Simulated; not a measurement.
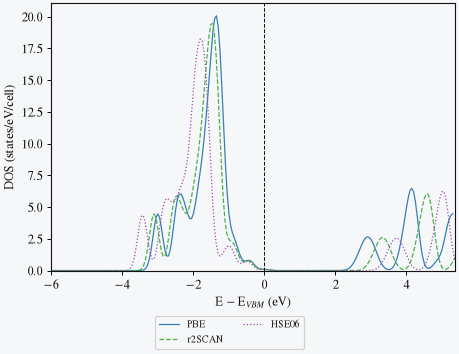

Total densities of states of CsPbCl$_{3}$, space group Pm-3m (No. 221), 5 atoms in the cell, cubic perovskite type, hydrostatic strain +5.0%, by three methods on the same cell. The curves are built from the levels of the k mesh with Gaussians 0.3 eV wide, which also blur the band edges. Each is counted from its own valence-band top.

What changes from one method to the other?

PBE gives a gap of 2.53 eV, r2SCAN gives a gap of 2.94 eV and HSE06 gives a gap of 3.33 eV. In the window shown, the tallest filled peak lies at −1.3 eV in PBE, −1.4 eV in r2SCAN and −1.8 eV in HSE06.

Settings. PBE: DFT, PBE, plane waves, PAW, no spin polarisation, 4×4×4 k mesh, 420 eV cutoff. r2SCAN: DFT, r2SCAN, plane waves, PAW, no spin polarisation, 4×4×4 k mesh, 500 eV cutoff. HSE06: DFT, HSE06, plane waves, PAW, no spin polarisation, 4×4×4 k mesh, 420 eV cutoff.

Spin-orbit coupling is left out, which matters for Pb.

Wall time of the runs with 5 atoms in the input: PBE single point, 1.7 s; r2SCAN single point, 3.8 s; HSE06 single point, 1.8 min. They ran on 2 threads of Intel Xeon 6975P-C (Granite Rapids). Each time covers all that its run computed. The hosts were shared, and the program was a development build.
